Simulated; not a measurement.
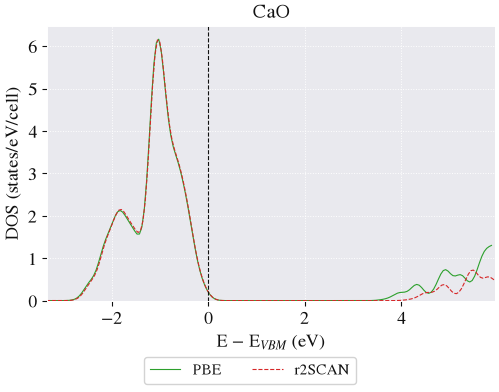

Total densities of states of CaO, space group Fm-3m (No. 225), 2 atoms in the cell, rocksalt type, by two methods on the same cell. The curves are built from the levels of the k mesh with Gaussians 0.3 eV wide, which also blur the band edges. Each is counted from its own valence-band top.

**What changes from one method to the other?**

PBE gives a gap of 3.65 eV and r2SCAN gives a gap of 4.20 eV.

Settings. PBE: DFT, PBE, plane waves, PAW, no spin polarisation, 10×10×10 k mesh, 420 eV cutoff. r2SCAN: DFT, r2SCAN, plane waves, PAW, no spin polarisation, 10×10×10 k mesh, 500 eV cutoff.

Wall times with 2 atoms in the input: PBE single point, 0.72 s; r2SCAN single point, 1.3 s. They ran on 2 threads of AMD EPYC 7R13 (Zen 3). This isn't a like-for-like benchmark. The hosts were shared, and the program was a development build.
